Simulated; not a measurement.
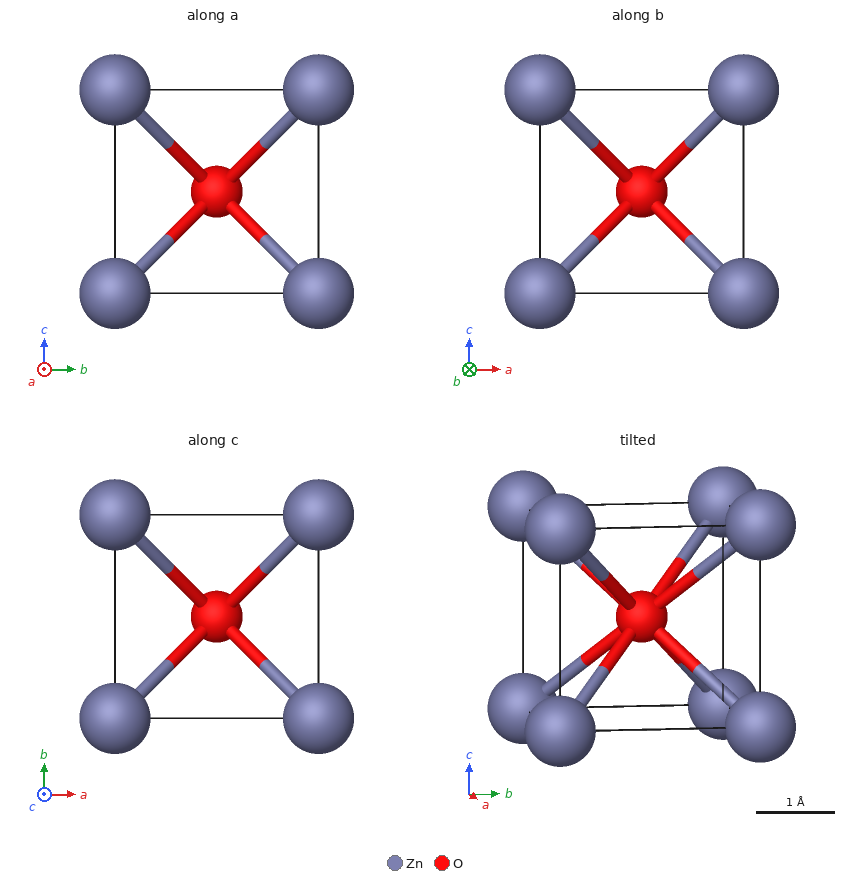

An orthographic ball-and-stick view of the structure, along the a axis, along the b axis, along the c axis and slightly off an axis. The conventional unit cell is outlined; an atom on or near a face, edge or corner is repeated at each equivalent position.

Lattice parameters: a = 2.611 Å, b = 2.611 Å, c = 2.611 Å, α = 90.00°, β = 90.00°, γ = 90.00°. Put a along x and b in the xy plane.

**Give the structure in the form of a POSCAR file.**

```
Zn O
1.0
     2.611    0.000    0.000
     0.000    2.611    0.000
     0.000    0.000    2.611
Zn O
1 1
Direct
  0.0000 0.0000 0.0000
  0.5000 0.5000 0.5000
```

Starting structure: a structure type filled with these elements by a generator (whether the compound takes this form wasn't checked). Earlier steps of the study may have refined or changed the cell and positions. It was the input of a calculation with the program.

Timing: the PBEsol phonon run behind this took 15 s on one thread of Intel Xeon 6975P-C (Granite Rapids). The host was shared, so the time is rough. The program was a development build.
